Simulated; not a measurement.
## Band-structure calculation of AlP (part 2 of 2)

AlP (4 atoms in the cell); DFT, HSE06, plane waves, PAW, no spin polarisation; cutoff 420 eV, 6×6×4 k-mesh, fixed occupations. The structure was built on a prototype by a generator. The geometry comes from this level: r2SCAN (a point of a series of strains). It belongs to a series of runs on one base structure; here: epitaxial_xy strain -2.0%.

Geometry of the input (Å; fractional positions):
```
3.7892  0.0000  0.0000
-1.8946  3.2816  0.0000
0.0000  0.0000  6.4156
Al 0.3333  0.6667  0.0025
Al 0.6667  0.3333  0.5025
P  0.3333  0.6667  0.3725
P  0.6667  0.3333  0.8725
```

## Output, continued
```
--- Forces (eV/Å), atoms counted from 1 ---
  atom   1  Al     0.00000000    -0.00000000    -0.00999139
  atom   2  Al    -0.00000000     0.00000000    -0.00999139
  atom   3  P      0.00000000    -0.00000000     0.00998692
  atom   4  P     -0.00000000     0.00000000     0.00998692
  max |Σ_I F_I| component: 8.95e-6 eV/Å
--- Stress (GPa, compression-positive) ---
        4.203834      -0.000000       0.000000
       -0.000000       4.203834       0.000000
        0.000000       0.000000      -0.212557
  P = ⅓ Tr σ = 2.7317 GPa (27.317 kbar)
--- Band table (eV; the first three rows and the last of 21) ---
  k-point 0: bands = ["-8.1185", "-6.3236", "-1.5137", "4.0210", "4.0210", "4.5593", "4.9792", "4.9792", "8.5539", "9.0526", "10.2273", "10.2273", "10.5538"]
  k-point 1: bands = ["-7.9335", "-6.7163", "-0.7347", "3.2378", "4.1409", "4.1409", "4.8140", "4.8140", "8.7631", "10.0968", "10.3385", "10.3385", "10.4536"]
  k-point 2: bands = ["-7.4133", "-7.4133", "1.0788", "1.0788", "4.4553", "4.4553", "4.4553", "4.4553", "9.3485", "9.3485", "10.7529", "10.7529", "10.7529"]
  k-point 20: bands = ["-5.5583", "-5.5583", "-0.9307", "-0.9307", "1.0079", "1.0079", "3.3656", "3.3656", "8.7055", "8.7055", "10.2578", "10.2578", "13.5144"]
```

## File bands.tsv
```
# k_distance	band_0	band_1	band_2	band_3	band_4	band_5	band_6	band_7	band_8	band_9	band_10	band_11	band_12
# fermi_ev = 4.979219
# lock_threshold_ev = 1e-6
# [0, 0, 0] at k_distance = 0.000000
# [0.5, 0, 0] at k_distance = 0.957343
# [0.3333333333, 0.3333333333, 0] at k_distance = 1.510065
# [0, 0, 0.5] at k_distance = 2.719111
# [0.5, 0, 0.5] at k_distance = 3.676454
# [0.3333333333, 0.3333333333, 0.5] at k_distance = 4.229176
# [0, -0.5, 0.369792] at k_distance = 6.226120
# levels_relative_to = fermi_ev
# free_energy_ev = -2590.826959
# largest_residual_norms_ev = 1.539e-4 2.807e-4 4.698e-4 6.792e-4 4.474e-4 5.126e-4 4.142e-4 7.051e-4 1.384e-3 1.513e-3 1.152e-3 1.212e-3 2.006e-3
0.000000	-13.097709	-11.302863	-6.492908	-0.958241	-0.958241	-0.419915	0.000000	0.000000	3.574704	4.073415	5.248129	5.248129	5.574562
0.957343	-11.192089	-10.428447	-6.135897	-5.182394	-4.049671	-2.415692	-2.377357	-1.029514	2.704371	3.957141	4.765420	5.607508	7.022832
1.510065	-10.589112	-10.589112	-5.249842	-5.249842	-4.672035	-3.006100	-3.006100	-2.924858	2.675768	6.966006	6.966006	7.197094	7.557646
2.719111	-12.392523	-12.392523	-3.900432	-3.900432	-0.523889	-0.523889	-0.523889	-0.523889	4.369244	4.369244	5.773675	5.773675	5.773675
3.676454	-10.803839	-10.803839	-6.211125	-6.211125	-2.068942	-2.068942	-1.830829	-1.830829	2.909879	2.909879	3.967486	3.967486	7.971677
4.229176	-10.537565	-10.537565	-5.909921	-5.909921	-3.971284	-3.971284	-1.613608	-1.613608	3.726235	3.726235	5.278562	5.278562	8.535148
6.226120	-10.959691	-10.649276	-6.331532	-5.952607	-2.685402	-2.081342	-1.771520	-1.548240	2.633724	3.101378	4.270839	4.370632	6.988313
```

## File rho_z.tsv
```
# z_ang	rho[e/angstrom^3]
# format = dft-planar-average/11
# lattice	3.789236139	-0.000000000	0.000000000
# lattice	-1.894618070	3.281574757	0.000000000
# lattice	0.000000000	0.000000000	6.415634167
# sites	4
# site	13	0.000000000	2.187716505	0.016075429
# site	13	1.894618070	1.093858252	3.223892512
# site	15	0.000000000	2.187716505	2.389787384
# site	15	1.894618070	1.093858252	5.597604467
0.000000	2.263969e-1
0.142570	1.829406e-1
0.285139	1.469211e-1
0.427709	1.212244e-1
0.570279	1.059341e-1
0.712848	9.889743e-2
0.855418	9.749671e-2
0.997988	1.005653e-1
1.140557	1.084376e-1
1.283127	1.220789e-1
1.425696	1.422821e-1
1.568266	1.684260e-1
1.710836	1.971370e-1
1.853405	2.228950e-1
1.995975	2.428073e-1
2.138545	2.601959e-1
2.281114	2.799708e-1
2.423684	3.017545e-1
2.566254	3.199238e-1
2.708823	3.274817e-1
2.851393	3.183011e-1
2.993963	2.903947e-1
3.136532	2.490500e-1
3.279102	2.040475e-1
3.421672	1.637497e-1
3.564241	1.327152e-1
3.706811	1.123739e-1
3.849380	1.015658e-1
3.991950	9.761011e-2
4.134520	9.847559e-2
4.277089	1.038471e-1
4.419659	1.144716e-1
4.562229	1.313484e-1
4.704798	1.547467e-1
4.847368	1.827922e-1
4.989938	2.107019e-1
5.132507	2.335072e-1
5.275077	2.514458e-1
5.417647	2.696447e-1
5.560216	2.908894e-1
5.702786	3.117293e-1
5.845356	3.254564e-1
5.987925	3.252603e-1
6.130495	3.065307e-1
6.273065	2.708213e-1
```

## File v_z.tsv
```
# z_ang	v_es[eV]	v_tot[eV]
# format = dft-planar-average/11
# xc	hse06
# density_cutoff_ev	1680
# datasets	Al=:simpson_from_first_knot:soft:fock:shift=0	P=:simpson_from_first_knot:soft:fock:shift=0
# lattice	3.789236139	-0.000000000	0.000000000
# lattice	-1.894618070	3.281574757	0.000000000
# lattice	0.000000000	0.000000000	6.415634167
# sites	4
# site	13	0.000000000	2.187716505	0.016075429
# site	13	1.894618070	1.093858252	3.223892512
# site	15	0.000000000	2.187716505	2.389787384
# site	15	1.894618070	1.093858252	5.597604467
0.000000	1.186546e0	-7.569466e0
0.142570	1.995645e0	-6.320073e0
0.285139	2.554200e0	-5.210741e0
0.427709	3.118622e0	-4.035433e0
0.570279	3.907076e0	-2.679760e0
0.712848	5.015360e0	-1.269797e0
0.855418	6.250774e0	1.187521e-1
0.997988	7.265837e0	1.172718e0
1.140557	7.863248e0	1.675614e0
1.283127	8.031525e0	1.738176e0
1.425696	7.758634e0	1.271750e0
1.568266	6.928426e0	1.360935e-1
1.710836	5.355507e0	-1.835580e0
1.853405	3.152187e0	-4.455787e0
1.995975	7.575000e-1	-7.268588e0
2.138545	-1.374343e0	-9.821493e0
2.281114	-3.037298e0	-1.184591e1
2.423684	-4.183931e0	-1.321718e1
2.566254	-4.627103e0	-1.375961e1
2.708823	-4.126946e0	-1.333327e1
2.851393	-2.750474e0	-1.198438e1
2.993963	-9.755868e-1	-1.012521e1
3.136532	5.964618e-1	-8.324578e0
3.279102	1.642305e0	-6.912097e0
3.421672	2.287829e0	-5.761022e0
3.564241	2.822145e0	-4.644283e0
3.706811	3.472729e0	-3.374747e0
3.849380	4.426711e0	-1.975506e0
3.991950	5.638678e0	-5.627867e-1
4.134520	6.804714e0	7.149418e-1
4.277089	7.619003e0	1.484284e0
4.419659	8.000753e0	1.763747e0
4.562229	7.953422e0	1.578778e0
4.704798	7.427058e0	8.004455e-1
4.847368	6.238166e0	-7.451807e-1
4.989938	4.309538e0	-3.092039e0
5.132507	1.946803e0	-5.867662e0
5.275077	-3.613717e-1	-8.601163e0
5.417647	-2.266921e0	-1.090679e1
5.560216	-3.681919e0	-1.262372e1
5.702786	-4.511568e0	-1.360247e1
5.845356	-4.501335e0	-1.367233e1
5.987925	-3.526133e0	-1.275639e1
6.130495	-1.873106e0	-1.108239e1
6.273065	-1.334889e-1	-9.186161e0
```

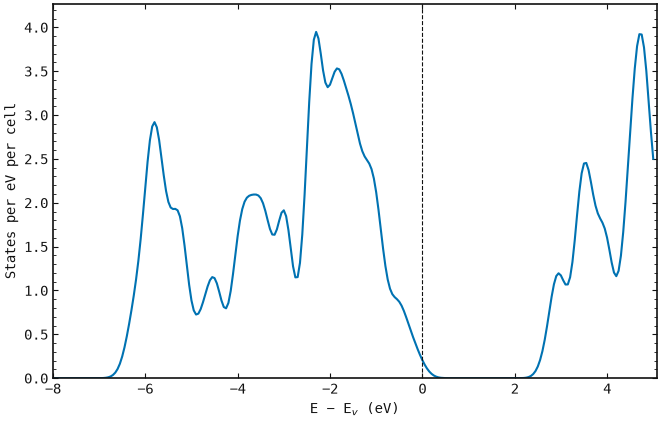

*Density of states (the curve is built from the levels of the k mesh with Gaussians 0.4 eV wide, which also blur the band edges), with energies from the valence-band top.*

There is a gap of 2.68 eV on the k-point mesh. Small ripples come from the finite k-point mesh.

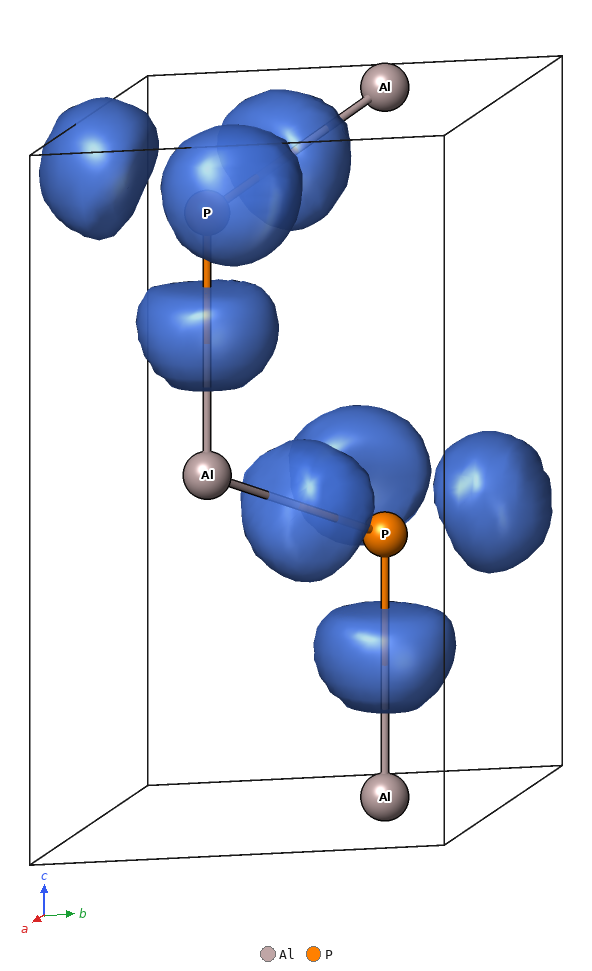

*Isosurface of the electron localisation function at 0.85 (blue), seen slightly off an axis. Core shells and regions of very low density are left out. Sticks mark near contacts. The outline is the cell set on symmetry axes.*

Values along the shortest contacts: Al–P (2.34 Å): the ELF peaks at about 0.95 between the atoms (localised, shared-pair bonding). The fields are those of the smooth PAW valence density.

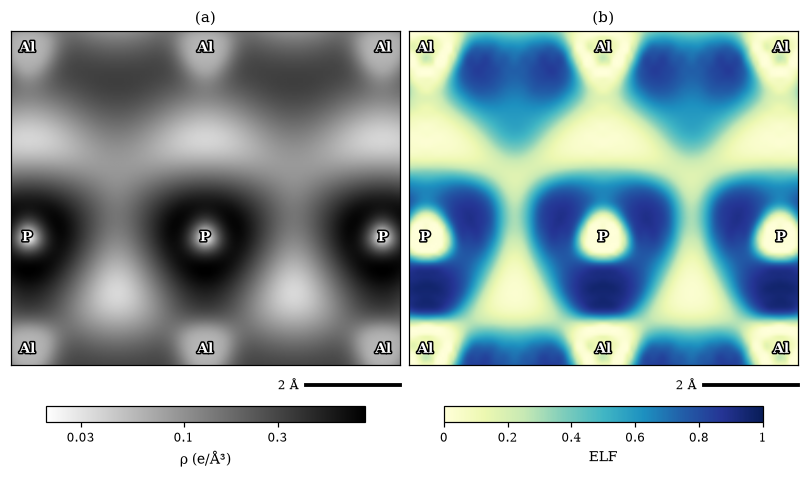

*(a) valence electron density; (b) ELF on the (010) plane of the conventional cell.*

Away from the nuclei the density in this plane falls to 0.04 e/Å³ at its lowest.

Run time: the HSE06 single point behind this (4 atoms in its input) took 29 s of wall time on one NVIDIA H100 GPU, with 2 threads of AMD EPYC 7R13 (Zen 3). The host was shared, so the time is rough. The program was a development build.
